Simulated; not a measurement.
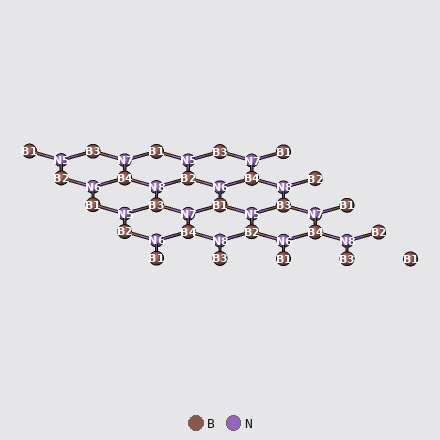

The system is CO on a two-dimensional sheet of BN of the honeycomb type (8 atoms of substrate and one adsorbate in a 2 × 2 cell); the picture shows it without the atoms that are moved over the map. CO (O end down) is moved over the surface cell at a fixed height above a rigid substrate; the origin of the map has the adsorbate above B1; the height is held at 2.90 Å. Places are given modulo a cell vector. The map is drawn in real space over the plane of the surface. The grid has 6 × 6 points; 10 points were computed and 26 follow by symmetry. Places are given in fractions of the 1 × 1 surface cell. All energies are given in meV relative to the lowest grid point. At a fixed height the lowest place need not be the adsorption site. Method: DFT PBE+D3(BJ), scalar-relativistic, plane waves, PAW. Settings: cutoff 420 eV, k-mesh 6×6×1, gaussian smearing 0.05 eV, no spin polarisation.

Range: position of O9 along the first surface vector from 0.000 to 0.833; position of O9 along the second surface vector from 0.000 to 0.833.

What landscape does the calculation give?

Answer. The lowest grid point is at a sixfold hollow (B–B–B–N–N–N), (4/6, 2/6) of the cell vectors. The highest grid point, the top site over a surface N atom, (2/6, 4/6) of the cell vectors, lies 34.4 meV above the lowest.

```csv
"second ↓, first →",0/6,1/6,2/6,3/6,4/6,5/6
5/6,10.2,18.9,27.6,27.6,18.9,10.2
4/6,14.2,27.6,34.4,27.6,14.2,7.5
3/6,16.1,27.6,27.6,16.1,4.7,4.7
2/6,14.2,18.9,14.2,4.7,0.0,4.7
1/6,10.2,10.2,7.5,4.7,4.7,7.5
0/6,8.2,10.2,14.2,16.1,14.2,10.2
```

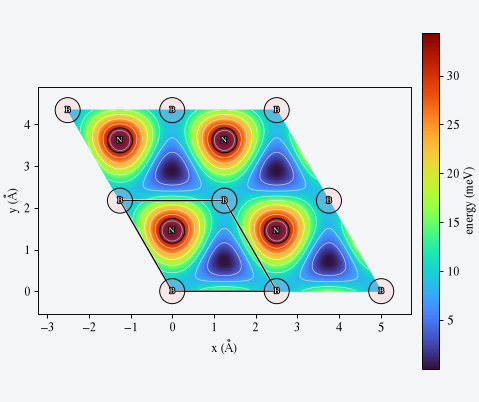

The picture shows a smooth colour map with a few white contour lines, labelled circles for the atoms of the top layer, the outline of one cell of the 2 × 2 shown. Between grid points the surface is interpolated.

The whole map (10 points run) took 4.1 min on 1 thread of Arm Neoverse V1, on a shared host.

PAW datasets: the set soft_1.
